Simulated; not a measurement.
# SrBr2: a failed or faulty run and its cure

System: SrBr2 (Fm-3m, 3 atoms in the cell).
Method of run A: DFT, PBE, plane waves, PAW.

The structure was built on a prototype by a generator. The geometry comes from this level: r2SCAN. Text and figures count atoms from 1; the logs count them from 0 in places.

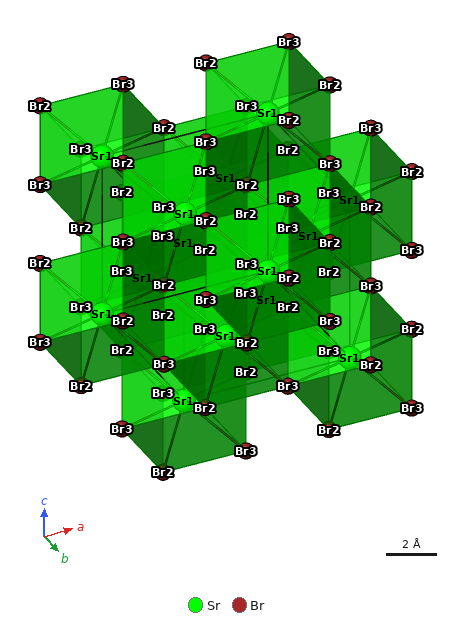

Fig. 1: The structure as given in the input (polyhedral view of the cell 4 times as large as that of the calculation, set on its symmetry axes, seen at an oblique angle; polyhedra are completed across the faces of the cell; atoms are numbered from 1 in the order of the input).

Input, run A:
```yaml
crystal:
  lattice:
    - [0.0, 3.702565593, 3.702565593]
    - [3.702565593, 0.0, 3.702565593]
    - [3.702565593, 3.702565593, 0.0]
  atoms:
    - { symbol: Sr, position: [0.0, 0.0, 0.0] }
    - { symbol: Br, position: [0.25, 0.25, 0.25] }
    - { symbol: Br, position: [0.75, 0.75, 0.75] }
kpoints:
  mp_grid: { grid: [4, 4, 4] }
hamiltonian:
  xc: pbe
scf:
  occupations: { method: fixed }
  n_extra_bands: 4
  n_bands: 12
output:
  forces: true
  stress: true
  eigenvalues: true
```

Launched with:
```bash
dft run input.yaml --threads 4 --pin off --max-ram 3686MiB --backend cpu --events-out ev --progress --plain --runs-dir out
```

Hardware: 4 CPU threads, shared host.

Output (run A):
```
Error: YAML parse error: error: line 17 column 3: unknown field `n_bands`, expected one of max_iter, algorithm, n_extra_bands, self_checks, convergence, lower_state_search, omitted_lower_state_checks, lower_solution_reach, mixing, occupations, eigensolver, initial_density, exx
  --> <input>:17:3
   |
15 |   occupations: { method: fixed }
16 |   n_extra_bands: 4
17 |   n_bands: 12
   |   ^ unknown field `n_bands`, expected one of max_iter, algorithm, n_extra_bands, self_checks, convergence, lower_state_search, omitted_lower_state_checks, lower_solution_reach, mixing, occupations, eigensolver, initial_density, exx
18 | output:
19 |   forces: true
   |
```

### Diagnose this run and give a change of the input that cures it.

Some settings of this run were drawn to be unusual or wrong. The program refused the input: “YAML parse error: error: line 17 column 3: unknown field `n_bands`, expected one of max_iter, algorithm, n_extra_bands, self_checks, convergence, lower_state_search, omitted_lower_state_checks, lower_solution_reach, mixing, occupations, eigensolver, initial_density, exx --> <input>:17:3 | 15 | occupations: { method: …”

A run of the same system that converges differs from this input as follows (lines with − go, lines with + come):
```diff
-  n_bands: 12
```

Output, shortened to warnings, some set-up lines, iterations and results (run B):
```
Basis set: ecut = 420 eV, 1989 PW (Γ), exchange–correlation on 72×72×72 points (8 copies of the dense FFT grid, shifted against one another)
Symmetry: 48 space group operations
k-points: 8 of 64
Initial density: superposition of atomic densities (neutral atoms: chi_scale 0, normalization atom), corrected by the library's trained network
[...]
SCF iter   1: F=—  HF=-9116.992886 eV  |F-HF|=—  |Δ(HF+E_count)|=         —  Δρ=5.42e-4  dr2=4.13e-4  ethr=1.77e-3  ⟨swp⟩=6.4  Hψ=760  notcnv=0  defer=12
SCF iter   2: F=—  HF=-9116.994027 eV  |F-HF|=—  |Δ(HF+E_count)|=   1.14e-3  Δρ=2.12e-4  dr2=3.41e-5  ethr=1.72e-6  ⟨swp⟩=3.1  Hψ=377  notcnv=0  defer=14
SCF iter   3: F=—  HF=-9116.994138 eV  |F-HF|=—  |Δ(HF+E_count)|=   1.11e-4  Δρ=7.88e-5  dr2=4.37e-6  ethr=1.42e-7  ⟨swp⟩=2.2  Hψ=211  notcnv=0  defer=14
SCF iter   4: F=-9116.994165 eV  HF=-9116.994165 eV  |F-HF|=1.15e-7  |Δ(HF+E_count)|=   2.67e-5  Δρ=5.21e-6  dr2=1.58e-8  ethr=1.82e-8  ⟨swp⟩=2.0  Hψ=222  notcnv=0  defer=15
SCF iter   5: F=-9116.994165 eV  HF=-9116.994165 eV  |F-HF|=1.72e-9  |Δ(HF+E_count)|=   1.32e-7  Δρ=6.48e-7  dr2=2.10e-10  ethr=6.58e-11  ⟨swp⟩=2.8  Hψ=236  notcnv=0  defer=15
SCF iter   6: F=-9116.994165 eV  HF=-9116.994165 eV  |F-HF|=2.18e-11  |Δ(HF+E_count)|=   1.98e-9  Δρ=1.09e-7  dr2=8.20e-12  ethr=1.00e-12  ⟨swp⟩=7.2  Hψ=776  notcnv=0
SCF 1 converged in 6 iterations: F = -9116.994165 eV  dr2 = 8.20e-12
SCF converged after 6 iterations
Free energy (F): -9116.994165 eV
Harris-Foulkes:  -9116.994165 eV  (|F-HF|=2.18e-11)
Internal energy: -9116.994165 eV  (E = F + TS)
E sigma→0 (E₀):  -9116.994165 eV
Fermi energy:    3.289496 eV
--- Per-component energies (eV) ---
  E_band       = -152.794611
  E_kinetic    = 512.348518
  E_local      = -1178.178496  (includes V_loc(G=0)·N_el)
  E_nonlocal   = 342.496495
  E_hartree    = 302.528432
  E_xc         = -703.568166
  E_vxc        = -370.715833  (∫ρ·V_xc dr)
  E_paw        = -7187.837676  (= ΣΔE_a)
  E_vpaw       = -63.802193  (= ΣTr[D̂ρ^β])
  E_aug_tail   = -0.000001  (compensation charges beyond the density's cutoff)
  E_ewald      = -1204.783269
  E_smearing   = -0.000000  (= −TS)
  E_closure    = -0.000000  (closes the sum)
  Σ components = -9116.994165   (vs F -9116.994165, Δ=0.00e0)
--- Forces (eV/Å), atoms counted from 1 ---
  atom   1  Sr    -0.00000000    -0.00000000    -0.00000000
  atom   2  Br     0.00000000    -0.00000000    -0.00000000
  atom   3  Br    -0.00000000     0.00000000    -0.00000000
  max |Σ_I F_I| component: 2.31e-18 eV/Å
--- Stress (GPa, compression-positive) ---
        0.552697       0.000000       0.000000
       -0.000000       0.552697      -0.000000
       -0.000000      -0.000000       0.552697
  P = ⅓ Tr σ = 0.5527 GPa (5.527 kbar)
```

The two runs side by side:

```csv
quantity,run A,run B
outcome,refused,converged
free energy per atom (eV),–,−3038.9981
gap on the mesh (eV),–,4.19
pressure (GPa),–,0.55
volume per atom (Å³),–,33.84
largest force (eV/Å),–,0.000
SCF iterations,–,6
irreducible k-points,–,8
plane waves at Γ,–,1989
```
